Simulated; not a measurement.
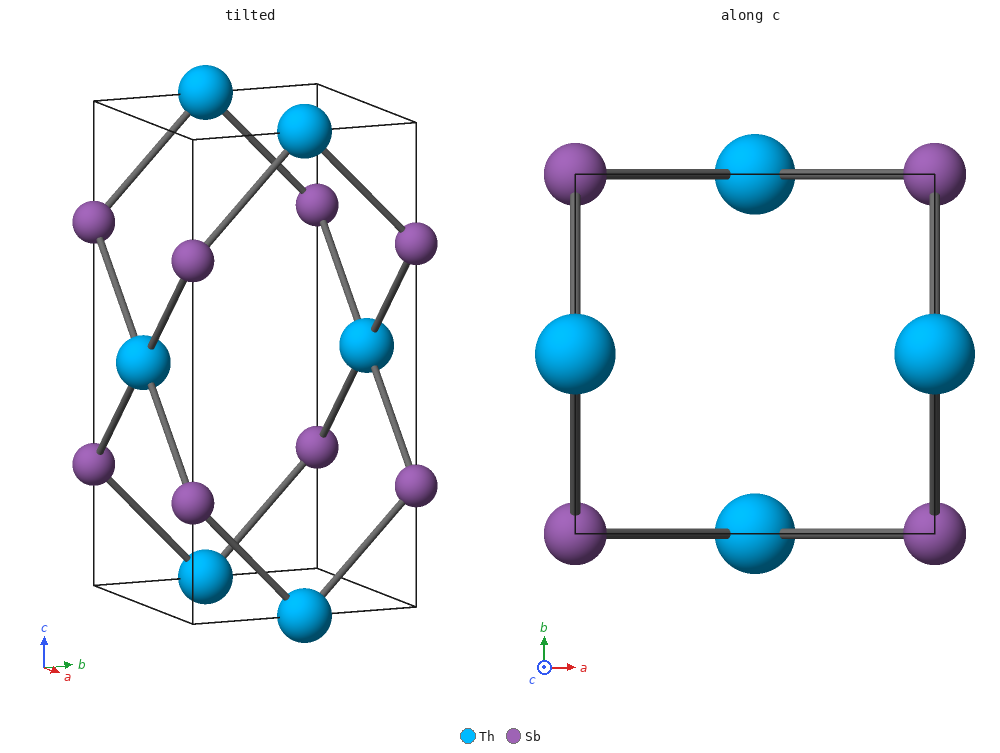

Crystal structure, ball-and-stick style, seen slightly off an axis and along the c axis. The wireframe shows the conventional unit cell.

ThSb, space group P4_2/mmc (No. 131), a = 4.366 Å, b = 4.366 Å, c = 8.791 Å, α = 90.00°, β = 90.00°, γ = 90.00°. The cell started as a structure type filled with these elements by a generator (whether the compound takes this form wasn't checked). Earlier steps of the study may have refined or changed the cell and positions. An electronic-structure calculation with the program was run on it.

This one geometry was computed with an electronic-structure code (DFT, plane waves, PAW) at four levels of theory: PBEsol, LDA, r2SCAN and PBE with spin-orbit coupling.

### Which level gives the highest pressure at this volume, and what does that say about its equilibrium volume?

Highest: r2SCAN (0.3 GPa) and PBE with spin-orbit coupling (-0.1 GPa), which points to the largest equilibrium volume. Lowest, with the smallest volume: LDA (-3.0 GPa). Levels within 0.5 GPa of each other can't be told apart.

### How does the band gap change with the level of theory?

All levels give a metal.

### Collect the results in a table.

| level | cutoff (eV) | k-mesh of the run's cell | gap (eV) | pressure (GPa) |
| --- | --- | --- | --- | --- |
| PBEsol | 420 | 8×8×4 | metal | -2.0 |
| LDA | 420 | 8×8×4 | metal | -3.0 |
| r2SCAN | 500 | 8×8×4 | metal | 0.3 |
| PBE with spin-orbit coupling | 420 | 8×8×4 | metal | -0.1 |

Gaps are taken on the k-mesh or band path of each run.

Wall time of the runs with 4 atoms in the input: LDA single point, 11 s; PBEsol single point, 14 s; r2SCAN single point, 25 s; PBE single point with spin-orbit coupling, 79 s. They ran on 2 threads (processor not recorded). The times give a sense of scale, and aren't a controlled comparison. The program was a development build.
